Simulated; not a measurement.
Consider Ta₂Si.

Input file:

```
crystal:
  lattice:
    - [3.4673337803, 0.0, 0.0]
    - [0.0, 3.4673337803, 0.0]
    - [0.0, 0.0, 5.2229672477]
  atoms:
    - { symbol: Ta, position: [0.0, 0.0, 0.0] }
    - { symbol: Ta, position: [0.0, 0.0, 0.5] }
    - { symbol: Si, position: [0.5, 0.5, 0.5] }
basis:
  ecutwfc: 420
kpoints:
  mp_grid: { grid: [14, 14, 10] }
hamiltonian:
  xc: pbe
scf:
  occupations: { method: gaussian, width: 0.1 }
output:
  forces: true
  stress: true
  eigenvalues: true
  write_density: true
  write_potential: true
  elf: true
  volumetric_format: npy
relax:
  adjacent_minimum: "off"
  f_tol: 0.01
  max_steps: 80
  cell: { stress_tol: 0.05 }
```

Launched as:

```sh
dft run input.yaml --threads 1 --pin off --max-ram 2560MiB --backend cpu --events-out ev --progress --plain --runs-dir out
```

Below, planes, directions and counts refer to the conventional cell (a = 3.47 Å, b = 3.47 Å, c = 5.21 Å, α = 90.00°, β = 90.00°, γ = 90.00°).

The fields are those of the run's last geometry, not of the input's.

Space group P4/mmm; a structure generated by program, which may or may not match a known phase.

The calculation used DFT PBE, scalar-relativistic, plane waves, PAW.

> What will maps of the valence pseudo-density and electron localisation function show?

Ta–Si (2.46 Å): ρ is about 0.5 e/Å³ halfway; the ELF peaks at about 0.80 in the valence shell of Si, 0.9 Å from its nucleus, and is about 0.45 at the midpoint.
Ta–Ta (2.61 Å): ρ at the midpoint is about 0.53 e/Å³; the ELF is about 0.40 at the midpoint.

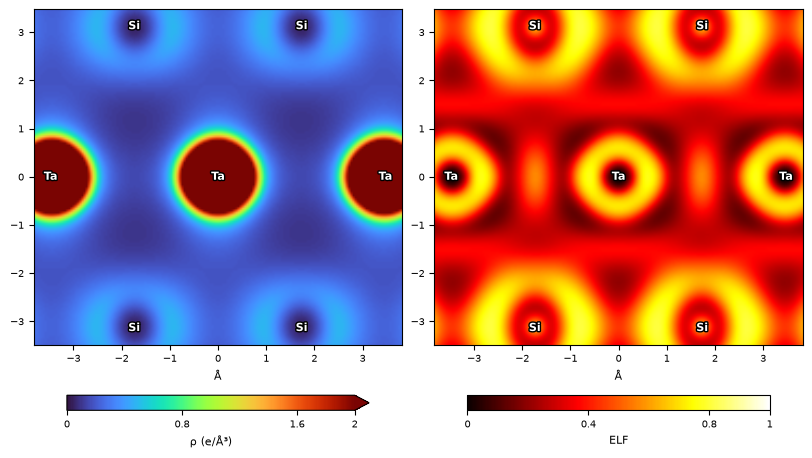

Computed valence pseudo-density and electron localisation function on the (011) plane of the conventional cell, in this order. 

The density is the valence pseudo-density of a PAW calculation; it isn't the true density close to the nuclei.

Cost: the PBE cell relaxation behind this (3 atoms in its input) took 99 s on one thread of Intel Xeon at 2.5 GHz (Skylake/Cascade Lake), with a peak memory of 0.52 GiB. The host was shared, and the program was a development build.
